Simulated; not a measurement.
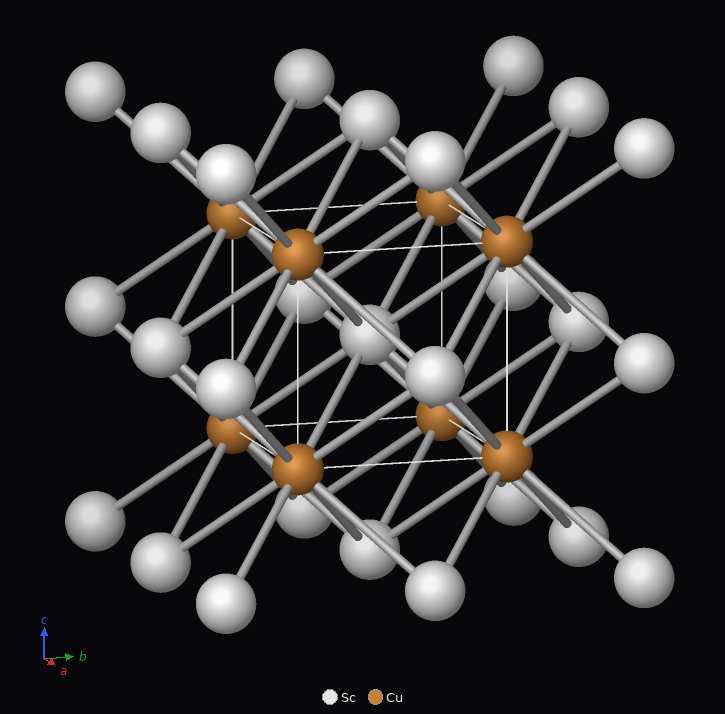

Drawn in the ball-and-stick manner and seen slightly off an axis. The parallelepiped is the simulation cell. Atoms just outside the outline that bond to atoms inside are added.

```yaml
crystal:
  lattice:
    - [3.12828, 0.00000, 0.00000]
    - [0.00000, 3.12828, 0.00000]
    - [0.00000, 0.00000, 3.12828]
  atoms:
    - { symbol: Sc, position: [0.50000, 0.50000, 0.50000] }
    - { symbol: Cu, position: [0.00000, 0.00000, 0.00000] }
```

Electronic-structure method: DFT, PAW plane waves, PBE. Parameters: a kinetic-energy cutoff of 420 eV, the zone sampled with 11×11×11 points, Fermi-Dirac smearing of 0.1 eV, no spin polarisation. The pressure of the cell is 14 GPa.

Give the Bader charge of each element.

Answer. Sc +1.35 e; Cu -1.35 e.

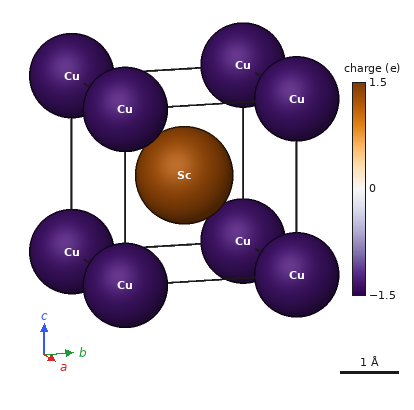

The atoms coloured by those charges.

About the cell: it is a generated cell, made by putting these elements into a known structure type (the compound may or may not exist in this form), and it is unrelaxed. The program was used for an electronic-structure calculation on it.

At this level of theory the cell isn't at rest (compressed, at 14 GPa), so its distances can differ from those at equilibrium, the more so the softer the solid.

The run behind this (2 atoms in its input) took 14 s on one thread (processor not recorded). The program was a development build.
